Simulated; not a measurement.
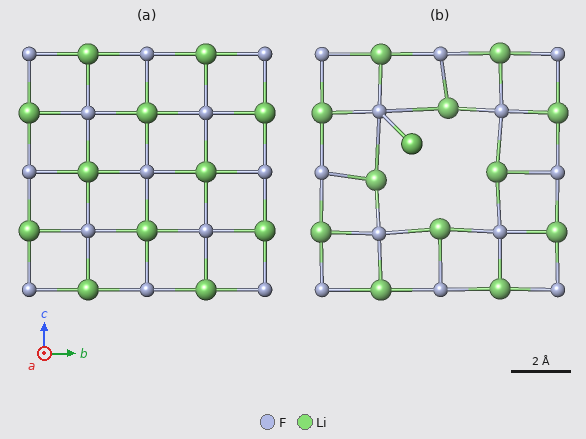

Left: perfect LiF. Right: the same region with one point defect, after relaxing the atoms in a supercell of 64 sites. A ball-and-stick model of the atoms within 6.0 Å of one point, in a slice 3.4 Å thick across the line of sight, seen along the a axis.

The calculation used an electronic-structure code, DFT, PBEsol, PAW, plane waves. Set-up: plane-wave cutoff 420 eV; k-point mesh 1 × 1 × 1; mesh shifted by (0.25, 0.25, 0.25); no spin polarisation. Fermi-Dirac smearing of 0.01 eV. The axes drawn are those of the host's conventional cell.

Question: Which defect is it?

Answer: A fluorine atom is replaced by lithium.

The charge state of the cell is 0.

Question: What does the relaxation do around it?

Answer: In the host the F atom has 6 Li at 2.00 Å; the Li atom ends with 3 F at 1.80 Å, 4 Li at 2.13 to 2.14 Å. Of the host's atoms, a lithium atom moves furthest from its site, by 0.43 Å. The Li atom itself moves about 1.66 Å from where it was put, the exact value depending on how a shift of the host is counted.

Limits of the set-up: the periodic images lie only 8.0 Å apart, so the values are limited by the cell's size.

Cost: the PBEsol relaxation behind this (64 atoms in its input) needed 46 s of wall time on 7 threads of Arm Neoverse V2. Launch command: `dft run in.yaml --threads 7 --pin off --max-ram 13300MiB --runs-dir r --events-out ev --progress --plain`. The machine was shared with other jobs. The program was a development build.
